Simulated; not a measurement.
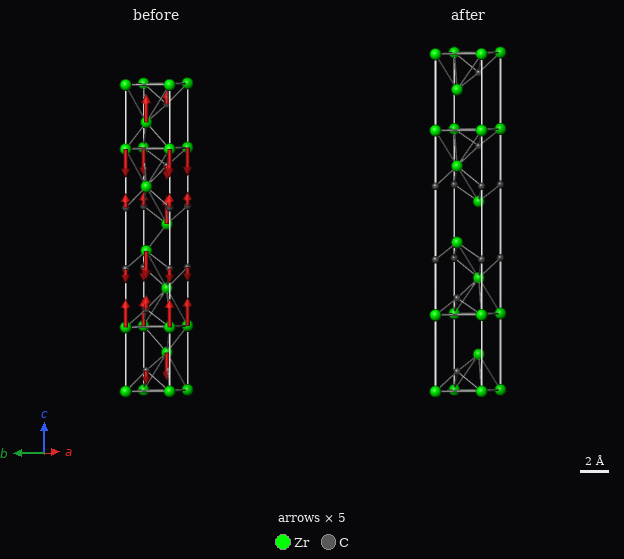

The structure of crystalline Zr₃C₂ (built on the tetradymite_166 type) (coarse preliminary run) before (left) and after (right) a relaxation, at one scale. The red arrows give the displacements (the part carried along by the change of the cell is left out), magnified 5 times.

Style: ball-and-stick. Shown: the conventional cell (3 times the calculation's cell), from a free direction. Lengths and directions refer to the drawn axes.

Case: anti-tetradymite type (R-3m, No. 166).

All numbers below come from an electronic-structure code, DFT r2SCAN, scalar-relativistic, plane waves, PAW.

The input:
```yaml
crystal:
  lattice:
    - [1.5919324627, 0.9191026358, 7.3794144812]
    - [-1.5919324627, 0.9191026358, 7.3794144812]
    - [0.0, -1.8382052717, 7.3794144812]
  atoms:
    - { symbol: Zr, position: [0.0, 0.0, 0.0] }
    - { symbol: Zr, position: [0.2095, 0.2095, 0.2095] }
    - { symbol: Zr, position: [0.7905, 0.7905, 0.7905] }
    - { symbol: C, position: [0.4, 0.4, 0.4] }
    - { symbol: C, position: [0.6, 0.6, 0.6] }
basis:
  ecutwfc: 500
kpoints:
  mp_grid: { grid: [6, 6, 6] }
hamiltonian:
  xc: r2scan
scf:
  occupations: { method: gaussian, width: 0.1 }
  lower_state_search: "off"
output:
  forces: true
  stress: true
  eigenvalues: true
relax:
  adjacent_minimum: "off"
  f_tol: 0.04
  max_steps: 70
  cell: { stress_tol: 0.4 }
```

Launched with:
```bash
dft run input.yaml --threads 1 --pin off --max-ram 2560MiB --backend cpu --events-out ev --progress --plain --runs-dir out
```

### Describe what moved and what it gained.

The largest moves relative to the cell, 0.41 Å, are those of Zr2 and Zr3. Zr3 goes along −c. By element the largest moves are Zr 0.41 Å, C 0.21 Å. Cell: a = b 3.184 → 3.344 Å (+5.0 %), c 22.138 → 24.363 Å (+10.0 %). Volume +21.4 %. Near-neighbour distances that change, for instance: Zr2–Zr3 2.641 → 3.497 Å, Zr1–Zr1 3.184 → 3.344 Å, Zr1–Zr2 3.301 → 3.240 Å, Zr2–C5 2.232 → 2.268 Å. Near contacts open: Zr2–Zr3 (2.64 → 3.50 Å). Bond angles that change, for instance: Zr3–C4–Zr3 91.0° → 95.0°, Zr1–C4–Zr3 91.9° → 88.1°, Zr1–C4–Zr1 85.0° → 88.7°. The space group stays R-3m (No. 166). The energy falls by 509 meV per atom in 5 accepted moves (6 points after the start). The largest force component goes from 5.1 to 0.0015 eV/Å. The pressure goes from 24.60 to 0.03 GPa. At 1 point the geometry stayed and the basis and grid were re-selected for the new cell (energy shift of 2.0 meV per atom at most each time). Cost: 61 s on 1 thread of Arm Neoverse V2, with other jobs on the host, peak memory 0.56 GiB.
